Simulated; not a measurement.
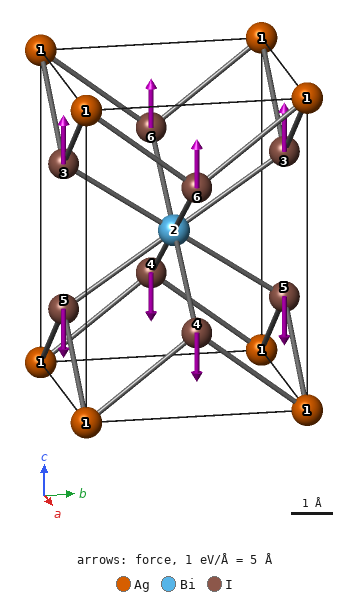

Starting geometry of crystalline AgBiI4 (built on the NaHoF4-123 type type) with the computed forces as purple arrows. Style: ball-and-stick. Shown: the cell of the calculation, slightly off an axis.

These are results of DFT, PBEsol, plane waves, PAW, not measurements.

Input file:
```yaml
crystal:
  lattice:
    - [5.60193979, 0.0, 0.0]
    - [0.0, 5.60193979, 0.0]
    - [0.0, 0.0, 8.06177462]
  atoms:
    - { symbol: Ag, position: [0.0, 0.0, 0.0] }
    - { symbol: Bi, position: [0.5, 0.5, 0.5] }
    - { symbol: I, position: [0.5, 0.0, 0.73274685] }
    - { symbol: I, position: [0.0, 0.5, 0.26725315] }
    - { symbol: I, position: [0.5, 0.0, 0.26725315] }
    - { symbol: I, position: [0.0, 0.5, 0.73274685] }
kpoints:
  mp_grid: { grid: [4, 4, 4] }
hamiltonian:
  xc: pbesol
scf:
  occupations: { method: fermi_dirac, width: 0.03 }
relax:
  f_tol: 0.01
  cell: {}
  max_steps: 120
```

Run as
```bash
dft run input.yaml --threads 2 --pin off --max-ram 2211MiB --backend cpu --events-out ev --progress --plain --runs-dir out
```

> What follows when this structure is relaxed?

It isn't relaxed: the largest force vector, on I atoms, is 0.25 eV/Å. The atoms end up moving mostly along the starting forces (cosine between the two patterns 1.00). The largest moves relative to the cell, 0.14 Å, are those of I3, I4, I5 and I6. I4 goes along −c. Bi and Ag stay in place. The volume changes by −15.7 %, with a = b 5.602 → 5.316 Å (−5.1 %), c 8.062 → 7.547 Å (−6.4 %). Some distances before and after: Ag1–I3 3.534 → 3.251 Å, Bi2–I3 3.371 → 3.268 Å. Among the angles between lasting bonds that change: Bi2–I6–Bi2 112.4° → 108.8°. The space group stays P4/mmm (No. 123). After 5 accepted moves (6 points after the start) the energy has fallen by 98.8 meV per atom. Largest force component: 0.25 eV/Å at the start, 0.002 eV/Å at the end. Pressure: −3.28 GPa at the start and −0.01 GPa at the end. The SCF was repeated once at an unchanged geometry on a basis and grid sized afresh for the cell, which shifted the energy by 0.9 meV per atom at most. The run took 59 s on 2 threads of Arm Neoverse V1, on a shared host, peak memory 0.67 GiB.
